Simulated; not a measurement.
**Geometry relaxation of Be (part 1 of 2)**

- system: Be (defect cell, 17 atoms in the cell)
- method: DFT PBEsol, scalar-relativistic, plane waves, PAW, no spin polarisation

It belongs to a series of runs on one base structure; here: start relaxed. Figures and captions count atoms from 1; the log counts them from 0 in places.

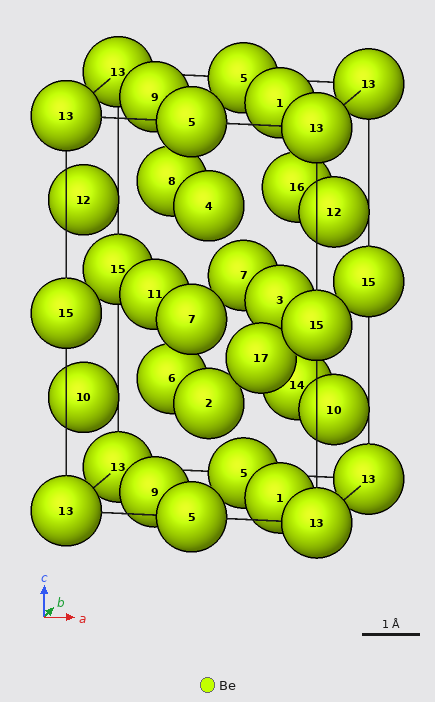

**Figure 1.** The starting structure (spheres-only view of the cell of the calculation, seen slightly off an axis; atoms are numbered from 1 in the order of the input).

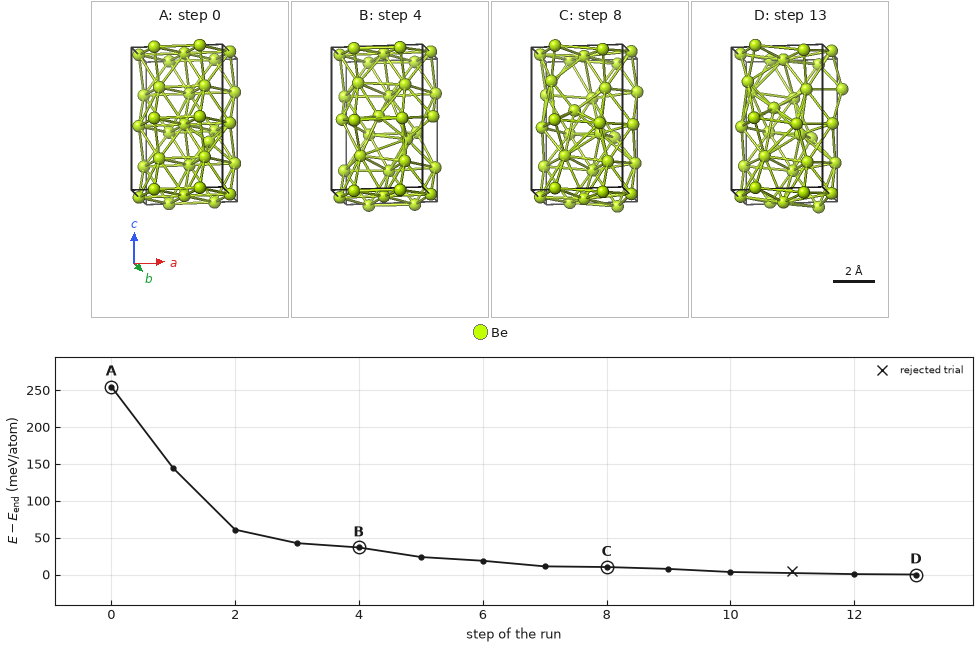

**Figure 2.** Frames of the relaxation (ball-and-stick view of the cell of the calculation (origin shifted), seen at an oblique angle) above the curves, on which the letters mark them (the first geometry is step 0 here and step 1 in the log).

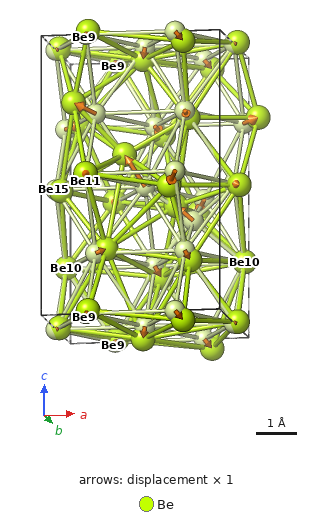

**Figure 3.** Start (faint) and end (solid) with the displacements as orange arrows, at true length (ball-and-stick view of the cell of the calculation (origin shifted), seen at an oblique angle). The energy falls by 255 meV per atom in 13 geometry steps. The largest force component goes from 5.4 to 0.024 eV/Å. The line search rejected the trial step at point 11 (counted from 0) and went back. Be7 moves most: 0.96 Å. The cell stays as it was. Distances before and after: Be2–Be7 2.229 → 3.397 Å, Be7–Be14 2.229 → 3.328 Å, Be7–Be12 3.196 → 2.100 Å, Be3–Be12 2.229 → 3.231 Å. New near contacts form: Be3–Be17 (2.77 → 2.02 Å), Be7–Be12 (3.20 → 2.10 Å). Near contacts open: Be2–Be7 (2.23 → 3.40 Å), Be3–Be12 (2.23 → 3.23 Å), Be7–Be14 (2.23 → 3.33 Å). Among the angles that change: Be3–Be17–Be14 173.7° → 124.7°, Be2–Be17–Be15 172.0° → 125.0°, Be2–Be17–Be7 89.8° → 124.9°. (Atoms are counted from 1 in the order of the input.)

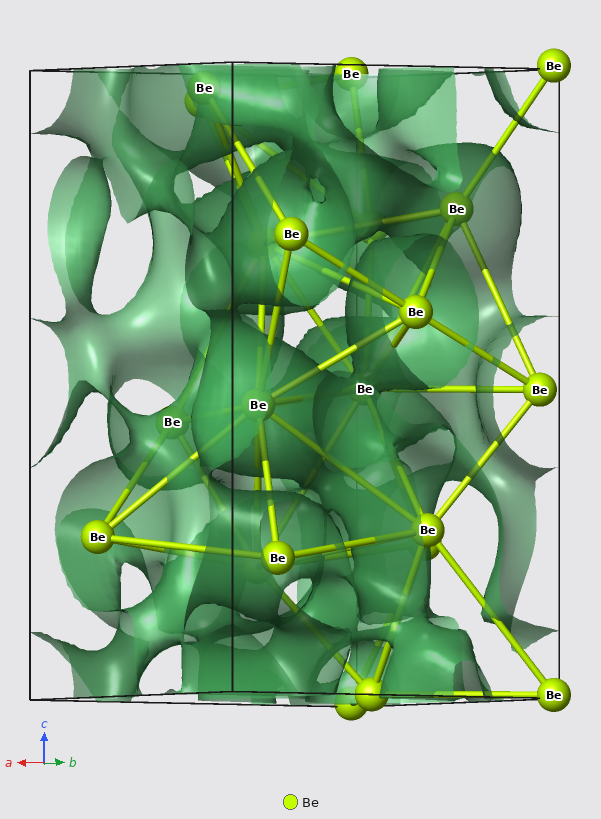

**Figure 4.** Isosurface of the electron localisation function at 0.55 (green), seen at an oblique angle. Core shells and regions of very low density are left out. Sticks mark near contacts. The outline is the calculation cell. The ELF exceeds this value in one network that runs through the whole crystal, counted in one cell of 17 atoms.  Values along some short contacts: Be–Be (1.87 Å): the ELF peaks at about 0.70 between the atoms. Be–Be (1.93 Å): the ELF peaks at about 0.70 between the atoms. The fields are those of the smooth PAW valence density.

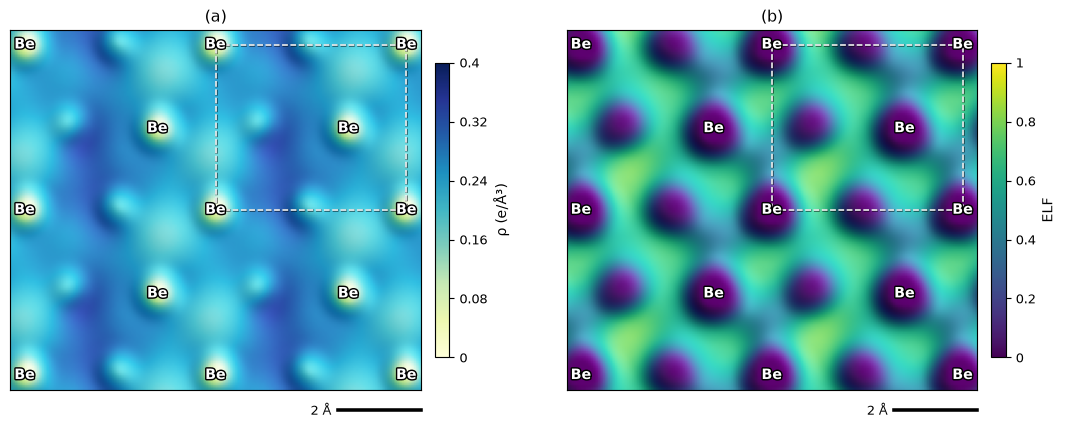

**Figure 5.** (a) valence charge density (pseudo); (b) ELF on the (001) plane of the calculation cell. The section cuts through Be sites. Away from the nuclei the density in this plane falls to 0.18 e/Å³ at its lowest.

The input and output of the run follow.

The input:
```yaml
accuracy: low
crystal:
  lattice:
    - [-2.29, -3.966396, 0.0]
    - [3.435, -1.983198, 0.0]
    - [0.0, 0.0, 7.17686]
  atoms:
    - { symbol: Be, position: [0.75, 0.5, 0.0] }
    - { symbol: Be, position: [0.5, 0.3333333, 0.25] }
    - { symbol: Be, position: [0.75, 0.5, 0.5] }
    - { symbol: Be, position: [0.5, 0.3333333, 0.75] }
    - { symbol: Be, position: [0.5, 0.0, 0.0] }
    - { symbol: Be, position: [0.25, 0.8333333, 0.25] }
    - { symbol: Be, position: [0.5, 0.0, 0.5] }
    - { symbol: Be, position: [0.25, 0.8333333, 0.75] }
    - { symbol: Be, position: [0.25, 0.5, 0.0] }
    - { symbol: Be, position: [0.0, 0.3333333, 0.25] }
    - { symbol: Be, position: [0.25, 0.5, 0.5] }
    - { symbol: Be, position: [0.0, 0.3333333, 0.75] }
    - { symbol: Be, position: [0.0, 0.0, 0.0] }
    - { symbol: Be, position: [0.75, 0.8333333, 0.25] }
    - { symbol: Be, position: [0.0, 0.0, 0.5] }
    - { symbol: Be, position: [0.75, 0.8333333, 0.75] }
    - { symbol: Be, position: [0.742949, 0.1708632, 0.3903911] }
basis:
  ecutwfc: 420.0
kpoints:
  mp_grid: { grid: [3, 3, 2] }
hamiltonian:
  xc: pbesol
scf:
  occupations: { method: fermi_dirac, width: 0.1 }
  lower_state_search: "off"
relax:
  f_tol: 0.08
  max_steps: 25
  adjacent_minimum: "off"
output:
  write_density: true
  write_potential: true
  elf: true
  volumetric_format: npy
```

Launch command:
```bash
dft run input.yaml --threads 1 --pin off --max-ram 3072MiB --backend cpu --events-out ev --progress --plain --runs-dir out
```

What the program printed:
```
Engine: dft, x86_64-unknown-linux-gnu
Pseudopotentials: kind: paw
Pseudopotential: Be, paw, valence charge 2, recommended cutoff 420 eV (normal), Be.paw
Functional definition: PBEsol
  exchange = pbesol_x
  correlation = pbesol_c
Crystal: 17 atoms, lattice volume = 130.376 Å³
Basis set: ecut = 420 eV, 2561 PW (Γ), exchange–correlation on 64×54×96 points (8 copies of the dense FFT grid, shifted against one another)
Bands: 34, of which v1, the nominal top of the filled ones, is band 17 counted from 1 (16 counted from 0)
Symmetry: 1 space group operations
Space group: P1 (ITA 1), of the structure as read, at distance tolerance 5.1e-5 Å
k-points: 10 of 18 (time reversal used)
Non-local potential: Be, projectors of the file, l = 0: 2, l = 1: 2, l = 2: 1
PAW form: soft (Blöchl's): semilocal exchange-correlation on the pseudo side does not see the compensation charge
PAW frozen core: Be, regenerated for the run's functional, and the local potential with it (the file was generated under x = pbe(κ = 0.804, μ = 0.2195149727645171), c = pbe(β = 0.06672455060314922))
PAW one-centre angular grid: Be, 110 points (default); XC on 64 Gauss nodes
Initial density: superposition of atomic densities (neutral atoms: chi_scale 0, normalization atom), corrected by the library's trained network
Initial wavefunctions: pseudopotential atomic-orbital guess
Functional: x = pbesol(κ = 0.804, μ = 0.12345679012345678), c = pbesol(β = 0.046)
SCF iter   1: F=—  HF=-1527.540948 eV  |F-HF|=—  |Δ(HF+E_count)|=         —  Δρ=6.93e-3  dr2=1.76e-1  ethr=1.77e-3  ⟨swp⟩=7.6  Hψ=2191  notcnv=0  defer=20
preconditioner: auto → Kerker (q_TF=auto, 2.181 Å⁻¹)  [metal: Δε(μ)=0.187 eV  Ē_g=9.367 eV  σ=0.100 eV  W_gap=0.40  n_scr=20 (ndim 8)  ℏωp=19.0 eV  f_vac=0.000  D(μ)=2.98/eV (n_scr^D=16)]
SCF iter   2: F=—  HF=-1527.512925 eV  |F-HF|=—  |Δ(HF+E_count)|=   2.80e-2  Δρ=3.75e-3  dr2=6.07e-2  ethr=5.18e-4  ⟨swp⟩=1.0  Hψ=420  notcnv=0  defer=25
SCF iter   3: F=—  HF=-1527.499367 eV  |F-HF|=—  |Δ(HF+E_count)|=   1.36e-2  Δρ=4.29e-4  dr2=9.90e-4  ethr=1.79e-4  ⟨swp⟩=2.2  Hψ=400  notcnv=0  defer=25
SCF iter   4: F=—  HF=-1527.499193 eV  |F-HF|=—  |Δ(HF+E_count)|=   1.74e-4  Δρ=8.32e-5  dr2=8.05e-6  ethr=2.91e-6  ⟨swp⟩=2.0  Hψ=365  notcnv=0  defer=25
iter 5 did not close the SCF: its close was put off for the readings that it lacked (scf_convergence_deferred on its scf_iter line)
SCF iter   5: F=-1527.499192 eV  HF=-1527.499192 eV  |F-HF|=8.41e-8  |Δ(HF+E_count)|=   1.37e-6  Δρ=1.07e-5  dr2=1.69e-7  ethr=2.37e-8  ⟨swp⟩=2.3  Hψ=483  notcnv=0  defer=30
SCF iter   6: F=-1527.499192 eV  HF=-1527.499192 eV  |F-HF|=1.63e-9  |Δ(HF+E_count)|=   4.29e-8  Δρ=1.31e-6  dr2=2.66e-9  ethr=4.96e-10  ⟨swp⟩=5.0  Hψ=1490  notcnv=0
SCF 1 converged in 6 iterations: F = -1527.499192 eV  dr2 = 2.66e-9
  greatest PAW one-centre occupation: 0.630 electrons in one spin orbital (limit 2), on the Be atom at site 16 (counted from 0), in its partial waves of l = 0
relax step   1: F+E_penalty+E_count = -1527.49919171 eV  Δ(F+E_penalty+E_count) = +0.000e0 eV  max|allowed force component| = 5.380e0 eV/Å  Δτ_max = 0.0000 Å  (6 SCF iters, dr2 threshold 1.00e-4 eV, accepted)
Initial density: handed on by an earlier stage of this run
Initial wavefunctions: those handed on with the density
SCF iter   1: F=—  HF=-1529.725750 eV  |F-HF|=—  |Δ(HF+E_count)|=         —  Δρ=1.86e-2  dr2=1.58e0  ethr=3.10e-3  ⟨swp⟩=4.1  Hψ=1192  notcnv=0  defer=6
preconditioner: auto → Kerker (q_TF=auto, 2.181 Å⁻¹)  [metal: Δε(μ)=0.127 eV  Ē_g=9.314 eV  σ=0.100 eV  W_gap=0.29  n_scr=20 (ndim 8)  ℏωp=19.0 eV  f_vac=0.000  D(μ)=3.07/eV (n_scr^D=16)]
SCF iter   2: F=—  HF=-1529.443072 eV  |F-HF|=—  |Δ(HF+E_count)|=   2.83e-1  Δρ=7.73e-3  dr2=2.97e-1  ethr=3.10e-3  ⟨swp⟩=1.8  Hψ=434  notcnv=0  defer=11
SCF iter   3: F=—  HF=-1529.380020 eV  |F-HF|=—  |Δ(HF+E_count)|=   6.31e-2  Δρ=1.09e-3  dr2=2.55e-3  ethr=8.75e-4  ⟨swp⟩=2.5  Hψ=483  notcnv=0  defer=34
SCF iter   4: F=—  HF=-1529.379342 eV  |F-HF|=—  |Δ(HF+E_count)|=   6.79e-4  Δρ=1.05e-4  dr2=3.04e-5  ethr=7.50e-6  ⟨swp⟩=2.5  Hψ=526  notcnv=0  defer=38
SCF iter   5: F=-1529.379335 eV  HF=-1529.379336 eV  |F-HF|=7.82e-7  |Δ(HF+E_count)|=   6.08e-6  Δρ=2.55e-5  dr2=1.28e-6  ethr=8.95e-8  ⟨swp⟩=8.0  Hψ=1574  notcnv=0
SCF 2 converged in 5 iterations: F = -1529.379335 eV  dr2 = 1.28e-6
  greatest PAW one-centre occupation: 0.581 electrons in one spin orbital (limit 2), on the Be atom at site 16 (counted from 0), in its partial waves of l = 0
relax step   2: F+E_penalty+E_count = -1529.37933481 eV  Δ(F+E_penalty+E_count) = -1.880e0 eV  max|allowed force component| = 2.982e0 eV/Å  Δτ_max = 0.0995 Å  (5 SCF iters, dr2 threshold 1.00e-4 eV, accepted)
SCF iter   1: F=—  HF=-1531.390402 eV  |F-HF|=—  |Δ(HF+E_count)|=         —  Δρ=2.40e-2  dr2=2.30e0  ethr=3.10e-3  ⟨swp⟩=4.2  Hψ=1268  notcnv=0  defer=8
preconditioner: auto → Resta (q_TF=auto, 2.181 Å⁻¹)  ε∞=5.1  [insulator: Δε(μ)=0.306 eV  Ē_g=9.318 eV  σ=0.100 eV  W_gap=0.52  n_scr=20 (ndim 8)  ℏωp=19.0 eV  f_vac=0.000  D(μ)=2.21/eV (n_scr^D=12)  ε∞_Penn≈5.1]
SCF iter   2: F=—  HF=-1530.853846 eV  |F-HF|=—  |Δ(HF+E_count)|=   5.37e-1  Δρ=8.04e-3  dr2=1.76e-1  ethr=3.10e-3  ⟨swp⟩=2.6  Hψ=618  notcnv=0  defer=50
preconditioner: auto → Kerker (q_TF=auto, 2.181 Å⁻¹)  [metal: Δε(μ)=0.212 eV  Ē_g=9.305 eV  σ=0.100 eV  W_gap=0.47  n_scr=20 (ndim 8)  ℏωp=19.0 eV  f_vac=0.000  D(μ)=2.63/eV (n_scr^D=16)]
SCF iter   3: F=—  HF=-1530.804444 eV  |F-HF|=—  |Δ(HF+E_count)|=   4.94e-2  Δρ=2.40e-3  dr2=2.76e-2  ethr=5.18e-4  ⟨swp⟩=2.6  Hψ=458  notcnv=0  defer=51
SCF iter   4: F=—  HF=-1530.798417 eV  |F-HF|=—  |Δ(HF+E_count)|=   6.03e-3  Δρ=3.24e-4  dr2=2.52e-4  ethr=8.11e-5  ⟨swp⟩=1.5  Hψ=386  notcnv=0  defer=51
SCF iter   5: F=-1530.798331 eV  HF=-1530.798335 eV  |F-HF|=3.59e-6  |Δ(HF+E_count)|=   8.23e-5  Δρ=4.64e-5  dr2=5.17e-6  ethr=2.94e-7  ⟨swp⟩=6.5  Hψ=1793  notcnv=0
SCF 3 converged in 5 iterations: F = -1530.798331 eV  dr2 = 5.17e-6
  greatest PAW one-centre occupation: 0.498 electrons in one spin orbital (limit 2), on the Be atom at site 16 (counted from 0), in its partial waves of l = 0
relax step   3: F+E_penalty+E_count = -1530.79833146 eV  Δ(F+E_penalty+E_count) = -1.419e0 eV  max|allowed force component| = 8.349e-1 eV/Å  Δτ_max = 0.2000 Å  (5 SCF iters, dr2 threshold 1.00e-4 eV, accepted)
iter 1 solved again at ethr=2.14e-3 eV; its pass at ethr=3.10e-3 eV (dr2=7.28e-1 eV) is discarded
SCF iter   1: F=—  HF=-1531.311201 eV  |F-HF|=—  |Δ(HF+E_count)|=         —  Δρ=1.43e-2  dr2=7.27e-1  ethr=2.14e-3  ⟨swp⟩=1.0  Hψ=1690  notcnv=0  defer=15
preconditioner: auto → Resta (q_TF=auto, 2.181 Å⁻¹)  ε∞=5.1  [insulator: Δε(μ)=0.352 eV  Ē_g=9.341 eV  σ=0.100 eV  W_gap=0.67  n_scr=20 (ndim 8)  ℏωp=19.0 eV  f_vac=0.000  D(μ)=1.52/eV (n_scr^D=4)  ε∞_Penn≈5.1]
SCF iter   2: F=—  HF=-1531.140401 eV  |F-HF|=—  |Δ(HF+E_count)|=   1.71e-1  Δρ=6.18e-3  dr2=8.99e-2  ethr=2.14e-3  ⟨swp⟩=2.4  Hψ=419  notcnv=0  defer=15
SCF iter   3: F=—  HF=-1531.110814 eV  |F-HF|=—  |Δ(HF+E_count)|=   2.96e-2  Δρ=1.43e-3  dr2=3.86e-3  ethr=2.64e-4  ⟨swp⟩=2.3  Hψ=472  notcnv=0  defer=48
SCF iter   4: F=—  HF=-1531.109625 eV  |F-HF|=—  |Δ(HF+E_count)|=   1.19e-3  Δρ=2.89e-4  dr2=1.31e-4  ethr=1.14e-5  ⟨swp⟩=2.0  Hψ=483  notcnv=0  defer=61
SCF iter   5: F=-1531.109582 eV  HF=-1531.109583 eV  |F-HF|=1.32e-6  |Δ(HF+E_count)|=   4.13e-5  Δρ=3.07e-5  dr2=2.03e-6  ethr=1.61e-7  ⟨swp⟩=6.0  Hψ=1693  notcnv=0
SCF 4 converged in 5 iterations: F = -1531.109582 eV  dr2 = 2.03e-6
[...]
  greatest PAW one-centre occupation: 0.454 electrons in one spin orbital (limit 2), on the Be atom at site 16 (counted from 0), in its partial waves of l = 0
relax step   4: F+E_penalty+E_count = -1531.10958192 eV  Δ(F+E_penalty+E_count) = -3.113e-1 eV  max|allowed force component| = 5.322e-1 eV/Å  Δτ_max = 0.2000 Å  (5 SCF iters, dr2 threshold 5.46e-5 eV, accepted)
preconditioner: auto → Kerker (q_TF=auto, 2.181 Å⁻¹)  [metal: Δε(μ)=0.218 eV  Ē_g=9.323 eV  σ=0.100 eV  W_gap=0.49  n_scr=20 (ndim 8)  ℏωp=19.0 eV  f_vac=0.000  D(μ)=2.01/eV (n_scr^D=10)]
preconditioner: auto → Resta (q_TF=auto, 2.181 Å⁻¹)  ε∞=5.1  [insulator: Δε(μ)=0.235 eV  Ē_g=9.323 eV  σ=0.100 eV  W_gap=0.52  n_scr=20 (ndim 8)  ℏωp=19.0 eV  f_vac=0.000  D(μ)=1.97/eV (n_scr^D=10)  ε∞_Penn≈5.1]
  greatest PAW one-centre occupation: 0.446 electrons in one spin orbital (limit 2), on the Be atom at site 16 (counted from 0), in its partial waves of l = 0
relax step   5: F+E_penalty+E_count = -1531.20929413 eV  Δ(F+E_penalty+E_count) = -9.971e-2 eV  max|allowed force component| = 2.422e-1 eV/Å  Δτ_max = 0.0559 Å  (4 SCF iters, dr2 threshold 2.22e-5 eV, accepted)
preconditioner: auto → Kerker (q_TF=auto, 2.181 Å⁻¹)  [metal: Δε(μ)=0.140 eV  Ē_g=9.353 eV  σ=0.100 eV  W_gap=0.30  n_scr=20 (ndim 8)  ℏωp=19.0 eV  f_vac=0.000  D(μ)=2.46/eV (n_scr^D=16)]
  greatest PAW one-centre occupation: 0.450 electrons in one spin orbital (limit 2), on the Be atom at site 6 (counted from 0), in its partial waves of l = 0
relax step   6: F+E_penalty+E_count = -1531.42962226 eV  Δ(F+E_penalty+E_count) = -2.203e-1 eV  max|allowed force component| = 4.571e-1 eV/Å  Δτ_max = 0.2000 Å  (5 SCF iters, dr2 threshold 1.22e-5 eV, accepted)
preconditioner: auto → Kerker (q_TF=auto, 2.181 Å⁻¹)  [metal: Δε(μ)=0.065 eV  Ē_g=9.360 eV  σ=0.100 eV  W_gap=0.16  n_scr=20 (ndim 8)  ℏωp=19.0 eV  f_vac=0.000  D(μ)=2.38/eV (n_scr^D=16)]
  greatest PAW one-centre occupation: 0.455 electrons in one spin orbital (limit 2), on the Be atom at site 6 (counted from 0), in its partial waves of l = 0
relax step   7: F+E_penalty+E_count = -1531.51581443 eV  Δ(F+E_penalty+E_count) = -8.619e-2 eV  max|allowed force component| = 5.127e-1 eV/Å  Δτ_max = 0.0791 Å  (4 SCF iters, dr2 threshold 4.33e-5 eV, accepted)
preconditioner: auto → Kerker (q_TF=auto, 2.181 Å⁻¹)  [metal: Δε(μ)=0.246 eV  Ē_g=9.379 eV  σ=0.100 eV  W_gap=0.50  n_scr=20 (ndim 8)  ℏωp=19.0 eV  f_vac=0.000  D(μ)=1.98/eV (n_scr^D=10)]
  greatest PAW one-centre occupation: 0.452 electrons in one spin orbital (limit 2), on the Be atom at site 6 (counted from 0), in its partial waves of l = 0
```

Cost: the PBEsol relaxation behind this (17 atoms in its input) took 22 s of wall time on one thread of Intel Xeon 6975P-C (Granite Rapids), with a peak memory of 0.4 GiB. The host was shared, so the time is rough. The program was a development build.
